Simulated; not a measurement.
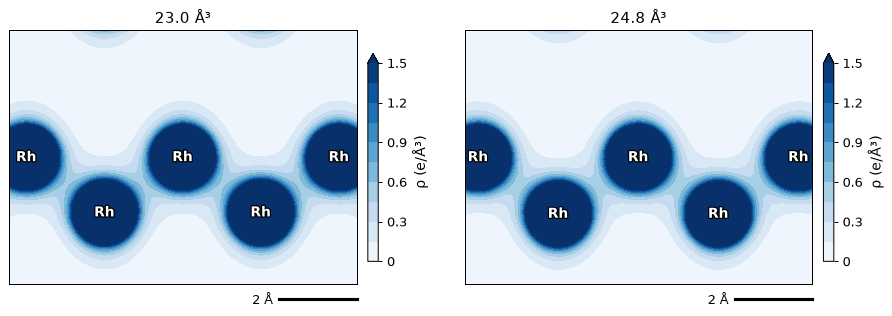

Rh. The valence charge density (pseudo) of cells scaled evenly to different volumes (given per atom above each panel), on the (011̄) plane of each (indices in the axes of the cell below), at one length scale and on one colour scale.

A generated structure, not necessarily the stable one; computed without spin polarisation.

The calculation used DFT, BLYP, plane waves (420 eV) with PAW, scalar-relativistic.

The density is the valence pseudo-density of a PAW calculation; it isn't the true density close to the nuclei.

The largest cell:

```cif
data_structure
_symmetry_space_group_name_H-M 'P 1'
_symmetry_Int_Tables_number 1
_cell_length_a 4.1238
_cell_length_b 4.1238
_cell_length_c 4.1238
_cell_angle_alpha 60.000
_cell_angle_beta 60.000
_cell_angle_gamma 60.000
_cell_volume 49.59
loop_
_atom_site_label
_atom_site_type_symbol
_atom_site_fract_x
_atom_site_fract_y
_atom_site_fract_z
_atom_site_occupancy
Rh1 Rh 0.12500 0.12500 0.12500 1
Rh2 Rh 0.87500 0.87500 0.87500 1
```

| volume (Å³/atom) | Rh–Rh contact in the plane (Å) | ρ at its midpoint (e/Å³) | pressure (GPa) | 
| --- | --- | --- | --- |
| 23.02 | 2.464 | 0.571 | −3.8 | 
| 23.91 | 2.495 | ? | ? | 
| 24.79 | 2.525 | 0.508 | −9.0 | 

### Estimate the missing row, and compare with the calculation.

Over the known rows ln ρ falls by 1.92 per Å of Rh–Rh distance (the line through the two), which gives 0.538 e/Å³ at 2.495 Å; the calculation gives 0.536 e/Å³. For the pressure, a straight line in volume between the neighbouring rows gives −6.4 GPa; the calculation gives −6.7.

Run times: 3 timed runs behind this (BLYP equation of state; inputs of 2 atoms) took 2.2 to 2.4 s of wall time each, on 2 threads of Arm Neoverse V1. Launch command: `dft run input.yaml --threads 2 --pin off --max-ram 5120MiB --backend cpu --events-out ev --progress --plain --runs-dir out`. The hosts were shared, and the program was a development build.
